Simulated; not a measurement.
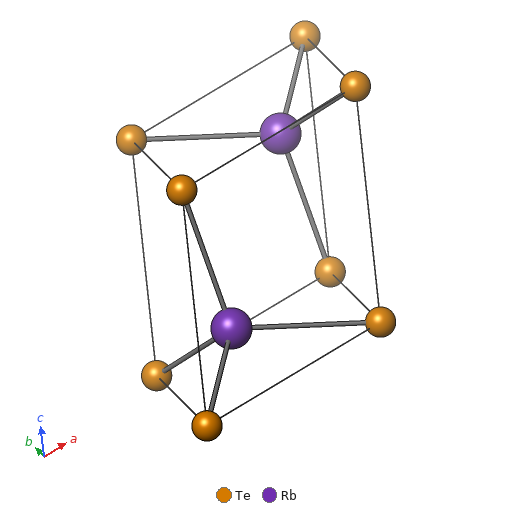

System: Rb₂Te, space group Fm-3m (No. 225) (cell built by us, not taken from a database). The picture shows the cell.

The given structure:
```yaml
crystal:
  lattice:
    - [0.00000, 4.27617, 4.27617]
    - [4.27617, 0.00000, 4.27617]
    - [4.27617, 4.27617, 0.00000]
  atoms:
    - { symbol: Te, position: [0.00000, 0.00000, 0.00000] }
    - { symbol: Rb, position: [0.25000, 0.25000, 0.25000] }
    - { symbol: Rb, position: [0.75000, 0.75000, 0.75000] }
```

How it was computed, with an electronic-structure code: Born effective charges by linear response at the zone centre, in units of the proton charge, Cartesian axes of the given cell; DFT, PBE, plane waves, PAW. Level: PBE, no spin polarisation.

```csv
setting,value
periodic directions,3
potentials,PAW
wave cutoff,420 eV
k mesh,4×4×4
```

What does the calculation give for the mean Born effective charge of each atom? The cases: Te; Rb 1; Rb 2.

The largest in size is that of Te, −1.97 e, and the charges add up to 0.00 e. The charges are isotropic.

```tsv
atom	mean Born effective charge (e)
Te	-1.966
Rb 1	0.983
Rb 2	0.983
```

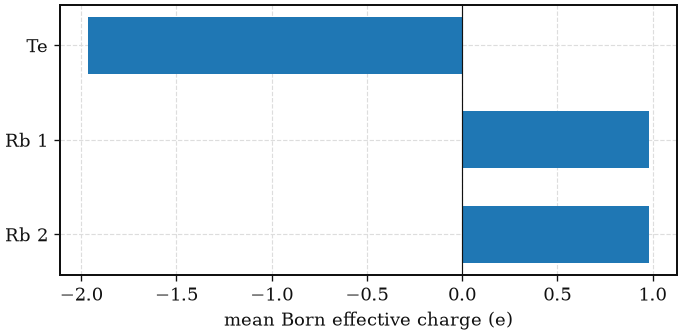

The run behind this (3 atoms in its input) took 35 s on 2 threads of Arm Neoverse V1, with a peak memory of 0.59 GiB. The command was `dft run input.yaml --threads 2 --pin off --max-ram 2211MiB --backend cpu --events-out ev --progress --plain --runs-dir out`. The host was shared with other jobs. The program was a development build.
